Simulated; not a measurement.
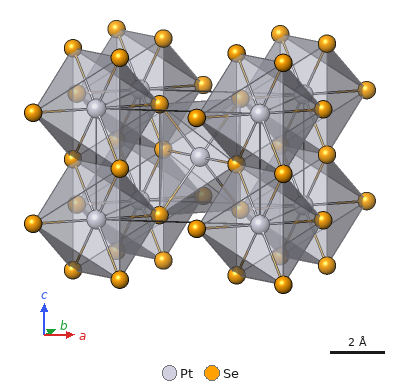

This is the input geometry for a relaxation of solid PtSe$_{2}$ (built on the rutile type). Style: polyhedral. Shown: the cell of the calculation, slightly off an axis.

Computed with an electronic-structure code, DFT, PBE, plane waves, PAW.

Input
```yaml
crystal:
  lattice:
    - [6.32175367, 0.0, 0.0]
    - [0.0, 6.32175367, 0.0]
    - [0.0, 0.0, 4.1723574222]
  atoms:
    - { symbol: Pt, position: [0.0, 0.0, 0.0] }
    - { symbol: Pt, position: [0.5, 0.5, 0.5] }
    - { symbol: Se, position: [0.305, 0.305, 0.0] }
    - { symbol: Se, position: [0.195, 0.805, 0.5] }
    - { symbol: Se, position: [0.805, 0.195, 0.5] }
    - { symbol: Se, position: [0.695, 0.695, 0.0] }
kpoints:
  mp_grid: { grid: [4, 4, 6] }
hamiltonian:
  xc: pbe
scf:
  occupations: { method: fermi_dirac, width: 0.02 }
relax:
  f_tol: 0.005
  cell: {}
```

### Where does the relaxation end?

The largest moves relative to the cell, 0.042 Å, are those of Se3, Se4, Se5 and Se6. Se6 goes along [−1 −1 0]. Pt stays in place. The drawn cell changes as follows: a = b 6.322 → 5.801 Å (−8.2 %), c 4.172 → 4.009 Å (−3.9 %); the volume changes by −19.1 %. Near-neighbour distances that change, for instance: Se3–Se6 3.487 → 3.116 Å, Pt1–Se3 2.727 → 2.544 Å, Pt1–Se4 2.719 → 2.539 Å. Bond angles that change, for instance: Se4–Pt1–Se5 79.8° → 75.7°, Pt2–Se3–Pt2 100.2° → 104.3°, Se4–Pt1–Se4 100.2° → 104.3°. The space group stays P4_2/mnm (No. 136). The energy falls by 251 meV per atom in 5 accepted moves (6 points after the start). The largest force component goes from 0.42 to 0.00059 eV/Å. Pressure: −12.07 GPa at the start and 0.00 GPa at the end. The SCF was repeated once at an unchanged geometry on a basis and grid sized afresh for the cell, which shifted the energy by 0.8 meV per atom at most.

History of the run:

```csv
step,"E − E(0), meV/atom","largest force component, eV/Å","pressure, GPa","volume, Å³/atom",note
0,0.00,0.4190,-12.07,27.791,
1,-226.83,0.0580,-4.36,23.965,
2,-245.41,0.2583,2.41,22.119,
3,-251.73,0.0477,-0.20,22.522,
4,-252.02,0.0158,0.02,22.482,
5,-252.05,0.0006,0.00,22.481,
6,-251.26,0.0006,0.00,22.481,"same geometry, new basis"
```

Final geometry:

```xyz
6
Lattice="5.8008 0.0000 0.0000 0.0000 5.8008 0.0000 0.0000 0.0000 4.0086" Properties=species:S:1:pos:R:3 pbc="T T T"
Pt    0.0000    0.0000    0.0000
Pt    2.9004    2.9004    2.0043
Se    1.7988    1.7988    0.0000
Se    1.1016    4.6992    2.0043
Se    4.6992    1.1016    2.0043
Se    4.0020    4.0020    0.0000
```

The end point in the same view:

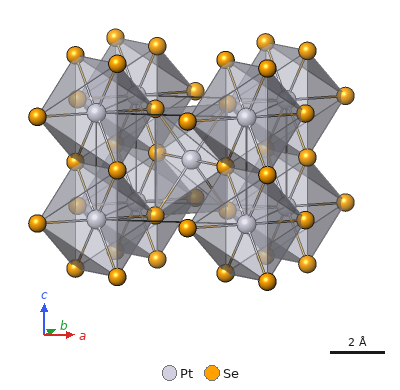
